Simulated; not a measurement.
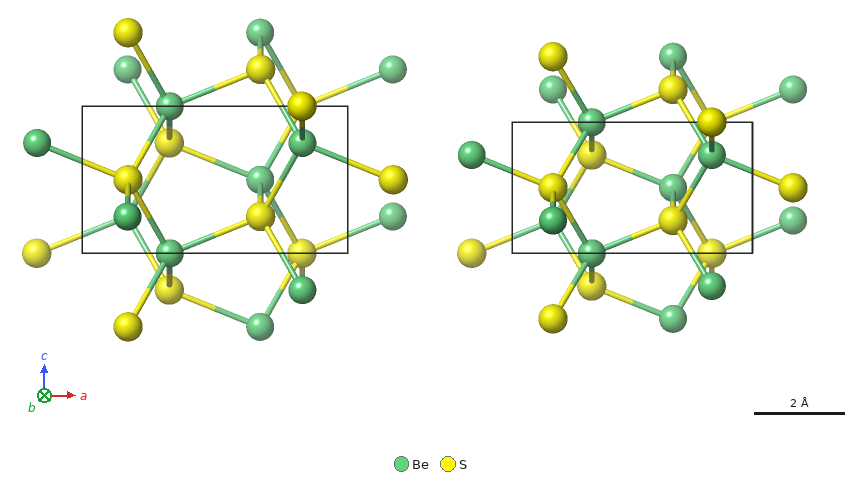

Two geometries of solid BeS (a generated structure, set up in P4_12_12) (coarse preliminary run), drawn at one scale. One is the start of a relaxation, the other its converged end. Style: ball-and-stick. Shown: the cell of the calculation, along the b axis.

These are results of DFT PBE, scalar-relativistic, plane waves, PAW, not measurements. Settings: plane-wave cutoff 420 eV; k-point mesh 4 × 4 × 6; occupations gaussian; smearing width 0.1 eV; no spin polarisation; cell and atoms relaxed; force threshold 0.04 eV/Å; at most 70 steps.

Q: Which one is relaxed?

A: The left one is the relaxed one. The largest moves relative to the cell, 0.025 Å, are those of S atoms. By element the largest moves are S 0.025 Å, Be 0.010 Å. The volume changes by +37.0 %, with a = b 5.380 → 5.944 Å (+10.5 %), c 2.937 → 3.296 Å (+12.2 %). Some distances before and after: S–S 2.937 → 3.296 Å, Be–S 1.964 → 2.197 Å, Be–S 1.915 → 2.113 Å. Among the angles between lasting bonds that change: Be–S–Be 100.2° → 102.5°, S–Be–S 100.2° → 102.5°. The space group stays P4_12_12 (No. 92). The energy falls by 503 meV per atom in 5 accepted moves (7 points after the start). The largest force component goes from 0.33 to 0.0067 eV/Å. Pressure: 51.92 GPa at the start and −0.03 GPa at the end. At 2 points the geometry stayed and the basis and grid were re-selected for the new cell (energy shift of 2.0 meV per atom at most each time).

The PBE cell relaxation behind this (8 atoms in its input) needed 65 s on one thread of Intel Xeon at 2.5 GHz (Skylake/Cascade Lake), with a peak memory of 0.38 GiB. Command: `dft run input.yaml --threads 1 --pin off --max-ram 2560MiB --backend cpu --events-out ev --progress --plain --runs-dir out`. The host was shared, so the time is rough. The program was a development build.
